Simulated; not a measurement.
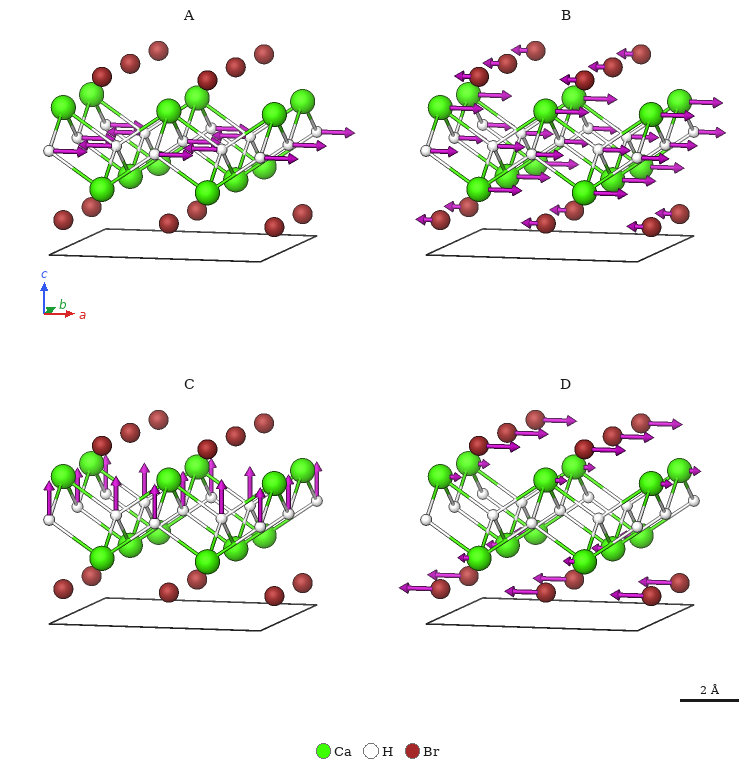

Four optical modes of a free-standing layer of CaHBr (a generated structure) at the zone centre, in no order (one member of each degenerate set). Displacements are drawn as purple arrows; their common scale and sign are arbitrary. Style: ball-and-stick. Shown: the 2 × 2 repeat of the cell, outlined in the plane, without the vacuum, slightly off an axis. Only the shorter bonds are drawn.

The calculation used an electronic-structure code, DFT PBE, scalar-relativistic, plane waves, PAW. (plane-wave cutoff 420 eV; k-point mesh 6 × 6 × 1; occupations fixed; no spin polarisation)

Frequencies are those without the non-analytic (LO–TO) term.

Question: Order them from the lowest to the highest frequency (imaginary ones first).

Answer: D (63 cm⁻¹), B (126 cm⁻¹), A (953 cm⁻¹), C (1090 cm⁻¹). D, E_g: The H atoms hardly move; all motion is along a of the drawn cell; atoms of one kind move against one another, with no net shift of any sublattice; the kinetic energy is shared as Br 94 %, Ca 6 %. B, E_u: The Ca and H sublattices move against the Br sublattice, along a of the drawn cell; the kinetic energy is shared as Ca 65 %, Br 34 %, H 1 %. A, E_g: The Br atoms stay at rest; the Ca atoms hardly move; all motion is along a of the drawn cell; atoms of one kind move against one another, with no net shift of their sublattice; it stretches the shortest Ca–H bonds (2.31 Å). C, A₂u: The Br atoms stay at rest; the Ca atoms hardly move; the H sublattice moves as a whole against them, along c of the drawn cell; the kinetic energy is shared as H 98 %, Ca 2 %.

Run time: the PBE phonon run behind this needed 5.1 min (wall time) on one thread of Arm Neoverse V1, with a peak memory of 1.2 GiB. The command was `dft run input.yaml --threads 1 --pin off --max-ram 2048MiB --backend cpu --events-out ev --progress --plain --runs-dir out`. The host was shared, so the time is rough. The program was a development build.
